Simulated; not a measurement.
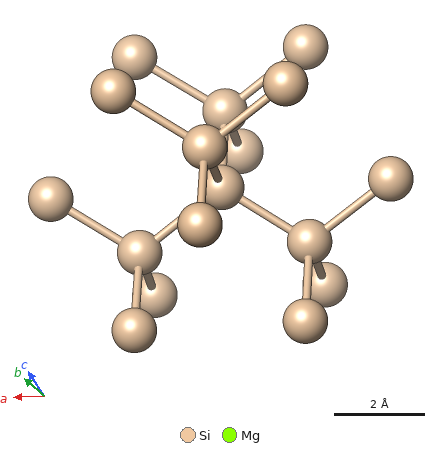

This is the input geometry for a relaxation of a defect cell of composition Si$_{128}$Mg (cell charge +1). The picture is a ball-and-stick view of the atoms within 4.2 Å of the atom that moves most (axes of the cell of the calculation (origin shifted)), seen from a free direction.

All numbers below come from DFT, PBEsol, PAW, plane waves.

Settings: plane-wave cutoff 420 eV; k-point mesh 1 × 1 × 1; mesh shifted by (0.25, 0.25, 0.25); collinear spin; atoms relaxed in a fixed cell; force threshold 0.03 eV/Å; at most 80 steps.

```xyz
129
Lattice="0.0000 10.8656 10.8656 10.8656 0.0000 10.8656 10.8656 10.8656 0.0000" Properties=species:S:1:pos:R:3 pbc="T T T"
Si   10.8611   10.8610    0.0129
Si   21.7280   16.2992   16.2988
Si    5.4447   10.8641   16.3079
Si   16.2569    5.4422   10.8638
Si    5.4468    5.4126    5.4143
Si    5.4281    5.4444   10.8605
Si    5.4375   10.8319    5.4313
Si    5.4174   10.8518   10.8279
Si   10.8680    5.4363    5.4333
Si   10.8920    5.4895   10.8593
Si   10.8585   10.8542    5.4503
Si   10.8837   10.8412   10.8589
Si   10.8596   10.8762   16.3155
Si   10.8544   16.3216   10.8327
Si   16.2842   10.8652   10.8674
Si   16.3072   16.3042   16.2711
Si    1.3424    1.3590    1.3685
Si    1.3652    6.8038    6.7880
Si    6.8070    1.3762    6.8054
Si    6.8060    6.7467    1.3527
Si    6.8186    6.8312    6.7545
Si    6.7672    6.8074   12.2258
Si    6.7861   12.2510    6.7917
Si    6.7737   12.2091   12.2499
Si   12.2303    6.7915    6.8097
Si   12.2302    6.7813   12.2395
Si   12.1951   12.2164    6.7641
Si   12.1989   12.2453   12.2088
Si   12.2298   12.2195   17.6701
Si   12.2030   17.6571   12.2283
Si   17.6277   12.2288   12.2187
Si   17.6689   17.6810   17.6757
Si    2.6892    2.7043    0.0193
Si   13.5715   13.5489    5.4520
Si    2.7300    8.1297    5.4380
Si    2.7269    8.1716   10.8424
Si    8.1381    2.7143    5.4498
Si    8.1557    2.7043   10.8556
Si    8.1717   19.0224   10.8697
Si    8.1227    8.1581    5.4485
Si    8.1555    8.1889   10.8703
Si   19.0071   19.0293   16.3282
Si   18.9965   13.5929   16.2832
Si    8.1056   13.5556   10.8749
Si   13.5444    8.1274    5.4227
Si   13.5929    8.1459   10.8625
Si   13.6089   13.6000   10.8728
Si   13.5989   13.5796   16.2715
Si    4.1130    4.1060    1.3598
Si    4.0658    4.1037    6.7924
Si    4.0831    9.5303    6.7847
Si    4.0853    9.5127   12.2132
Si    9.5050    4.0658    6.8120
Si    9.5354    4.0792   12.2244
Si    9.5270    9.5347    1.4098
Si    9.5075    9.5569    6.7900
Si    9.4987    9.5287   12.2184
Si    9.4766    9.5205   17.6946
Si    9.4747   14.9540    6.8006
Si    9.5214   14.9479   12.1733
Si   14.9342    9.5204    6.8048
Si   14.9514    9.4944   12.2162
Si   14.9589   14.9143   12.1989
Si   14.9320   14.9297   17.6515
Si   13.5808   21.7155   13.5883
Si   13.5680    5.4160   13.5628
Si    2.7418    5.4502    8.1794
Si    2.7130   10.8823    8.1816
Si    8.1645    0.0136    8.1647
Si    8.1409   16.2688   13.5751
Si    8.1497    5.4084    8.1428
Si   19.0157   16.2978   13.6153
Si    8.1692   10.8628    2.7219
Si    8.1132   10.9217    8.1507
Si    8.1435   10.8701   13.5714
Si   18.9914   16.2968   18.9972
Si   13.5768    5.4410    8.1368
Si   13.5836   10.8580    8.1135
Si   13.5954   10.8716   13.5789
Si   13.5815   16.2989   13.5890
Si    4.0725    1.3780    4.0371
Si    4.0593    6.7583    4.0836
Si    4.1003    6.7971    9.4838
Si    4.0666   12.2147    9.5201
Si    9.4936    1.3651    9.5192
Si    9.5256    6.8131    4.0726
Si    9.4904    6.7491    9.4887
Si    9.4538    6.7907   14.9464
Si    9.4857   12.1881    4.0681
Si    9.5280   12.1882    9.5012
Si    9.5108   12.2484   14.9626
Si    9.5113   17.6426    9.5101
Si   14.9140    6.8357    9.5421
Si   14.9299   12.2287    9.4998
Si   14.9177   12.2559   14.9223
Si   14.9120   17.6550   14.9147
Si   21.7220   13.5967   13.6022
Si    0.0585    8.1510    8.1509
Si    5.4422   13.5607   13.6017
Si   16.3165   13.5609    8.1540
Si    5.4275    8.1417    2.7511
Si    5.4438    8.1135    8.1796
Si    5.4379    8.1672   13.5884
Si   16.2947   13.6096   19.0368
Si   10.8867    2.7311    8.1568
Si   10.8853   19.0300   13.5700
Si   10.8361    8.1383    8.1496
Si   10.8541    8.1854   13.6026
Si   10.8646   13.5728    8.1292
Si   10.8865   13.5840   13.5833
Si   16.3026   19.0383   18.9931
Si   16.2890   13.6035   13.5765
Si    1.3744    4.0491    4.1000
Si    1.3757    9.5320    9.5065
Si    6.7481    4.0947    4.0994
Si    6.7821    4.0687    9.5083
Si    6.7722    9.5141    4.0958
Si    6.7975    9.5083    9.5162
Si    6.7795    9.5215   14.9739
Si    6.7905   14.9589    9.5186
Si   12.2214    4.1057    9.5103
Si   12.2279    9.5225    4.0822
Si   12.2347    9.4690    9.5307
Si   12.2250    9.5002   14.9369
Si   12.2203   14.9386    9.5189
Si   12.2167   14.9553   14.9475
Si   17.6635    9.4966    9.4720
Si   17.6863   14.9314   14.9891
Mg   12.1789   12.2063    9.5041
```

Where does the relaxation end?

Answer. The largest move is that of Si63, 0.16 Å along [3 1 1]. Largest moves by element: Si 0.16 Å, Mg 0.05 Å. The cell doesn't change. Some distances before and after: Si47–Si94 2.348 → 2.433 Å, Si47–Si125 2.357 → 2.433 Å, Si28–Si47 2.368 → 2.433 Å, Si63–Si80 2.397 → 2.346 Å. Among the angles between lasting bonds that change: Si63–Si112–Si128 111.8° → 105.7°, Si47–Si63–Si112 110.8° → 106.5°, Si63–Si80–Si96 109.9° → 105.7°. Over 3 geometry steps the energy falls by 1.610 eV per cell of the calculation. The largest force component goes from 1.4 to 0.0063 eV/Å. Cost: 8.7 s on 1 × NVIDIA GB200 with 8 threads of Arm Neoverse-V2, peak memory 2.4 GiB.

The end point in the same view:

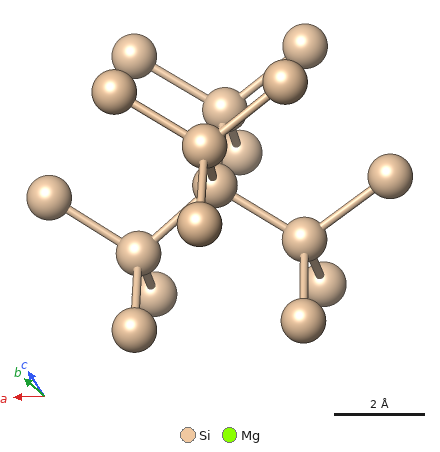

Limits of the set-up: the cell is charged, on a uniform background, and energies carry no finite-size correction.
